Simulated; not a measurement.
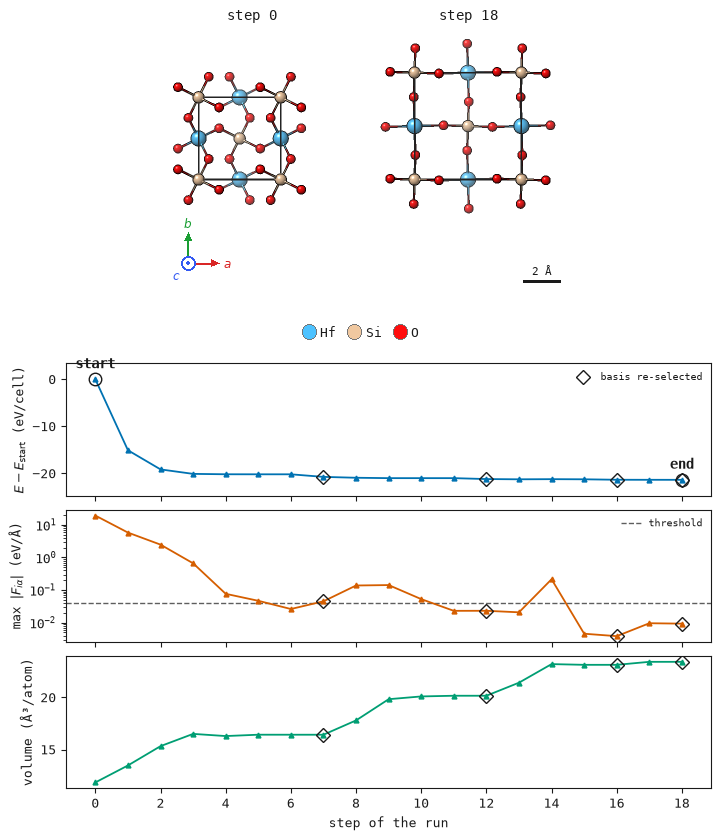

First and last geometry of a relaxation of solid HfSiO4 (a generated structure, set up in I-4) (coarse preliminary run), with the history of the run. The picture is a ball-and-stick view of the conventional cell (2 times the calculation's cell), seen along the c axis. Lengths and directions refer to the drawn axes.

Method: DFT PBE, scalar-relativistic, plane waves, PAW. Settings: plane-wave cutoff 420 eV; k-point mesh 6 × 6 × 6; occupations gaussian; smearing width 0.1 eV; no spin polarisation; cell and atoms relaxed; force threshold 0.04 eV/Å; at most 70 steps.

Q: Read the history and describe the run.

A: It converged. The largest moves relative to the cell, 0.69 Å, are those of O atoms. Si and Hf stay in place. The drawn cell changes as follows: a = b 4.484 → 5.830 Å (+30.0 %), c 7.071 → 8.268 Å (+16.9 %); the volume changes by +97.6 %. Among the contacts that change: Hf–Si 2.855 → 3.573 Å, Hf–O 1.531 → 1.942 Å, O–Si 1.531 → 1.632 Å. Bond angles that change, for instance: Hf–O–Si 137.6° → 177.2°. The space group stays I-4 (No. 82). After 14 accepted moves (18 points after the start) the energy has fallen by 21.356 eV per cell of the calculation. Largest force component: 19 eV/Å at the start, 0.0093 eV/Å at the end. The pressure goes from 174.52 to 0.07 GPa. The SCF was repeated 4 times at an unchanged geometry on a basis and grid sized afresh for the cell, which shifted the energy by 0.546 eV per cell of the calculation at most.

The PBE cell relaxation behind this (6 atoms in its input) took 8.9 min of wall time on one thread of Intel Xeon at 2.5 GHz (Skylake/Cascade Lake), with a peak memory of 0.47 GiB. Launch command: `dft run input.yaml --threads 1 --pin off --max-ram 2560MiB --backend cpu --events-out ev --progress --plain --runs-dir out`. The host was shared with other jobs. The program was a development build.
